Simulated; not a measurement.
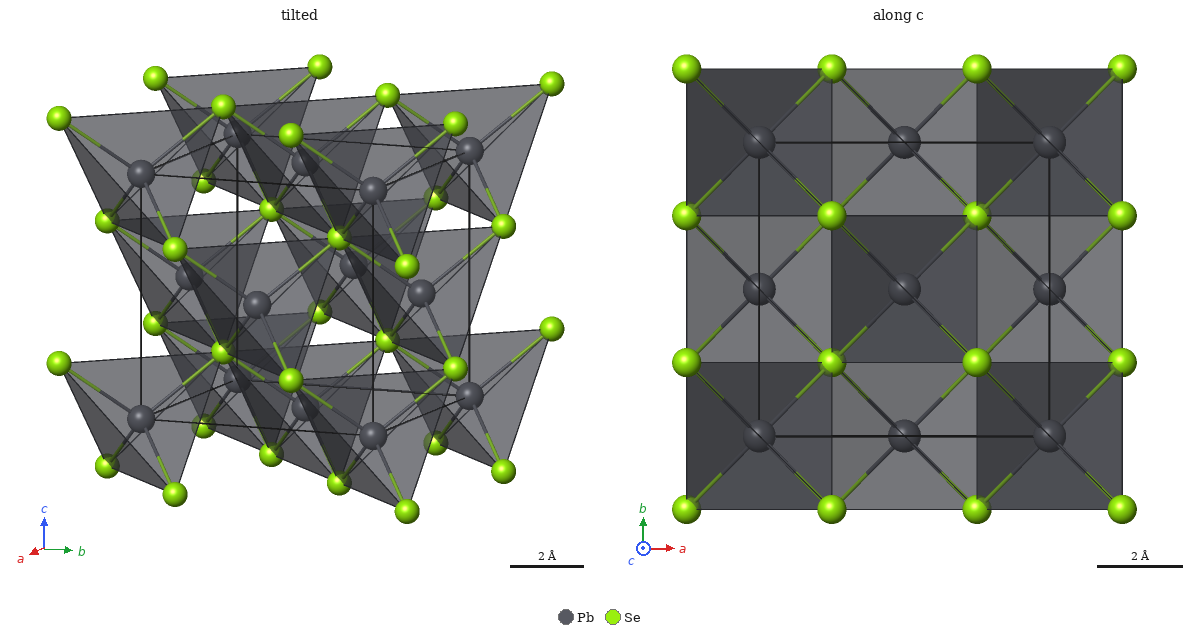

Polyhedral representation of a periodic structure, projected slightly off an axis and along the c axis. The outline marks the drawn cell (a repeat of the simulation cell). A few atoms beyond the faces are included.

PbSe, a = 6.846 Å, b = 6.924 Å, c = 6.846 Å, α = 90.00°, β = 90.00°, γ = 90.00°. Strictly the space group is I-4m2 (No. 119, within 0.01 Å). It is a distorted form of a face-centred cubic structure, space group F-43m (No. 216) within 0.25 Å: zinc blende (sphalerite type). The cell started as a structure type filled with these elements by a generator (whether the compound takes this form wasn't checked). The cell was then strained or its atoms displaced on purpose. The program was used for an electronic-structure calculation on it.

This one geometry was computed with an electronic-structure code (DFT, plane waves, PAW) at three levels of theory: PBE, r2SCAN and HSE06. It was relaxed with r2SCAN and then strained.

Q: How does the band gap change with the level of theory?

A: PBE: a gap of 0.63 eV, indirect; r2SCAN: a gap of 0.80 eV, indirect; HSE06: a gap of 1.07 eV, indirect.

Q: Collect the results in a table.

A:
| level | cutoff (eV) | k-mesh of the run's cell | gap (eV) | pressure (GPa) |
| --- | --- | --- | --- | --- |
| PBE | 420 | 6×6×6 | 0.63 | 0.4 |
| r2SCAN | 500 | 6×6×6 | 0.80 | -0.4 |
| HSE06 | 420 | 4×4×4 | 1.07 | -0.3 |

Gaps are taken on the k-mesh, the band path or extra points of each run.

Wall time of the runs with 2 atoms in the input: PBE single point, 1.6 s; r2SCAN single point, 3.5 s; HSE06 single point, 25 s. They ran on 4 threads (processor not recorded). Each time covers all that its run computed. The program was a development build.
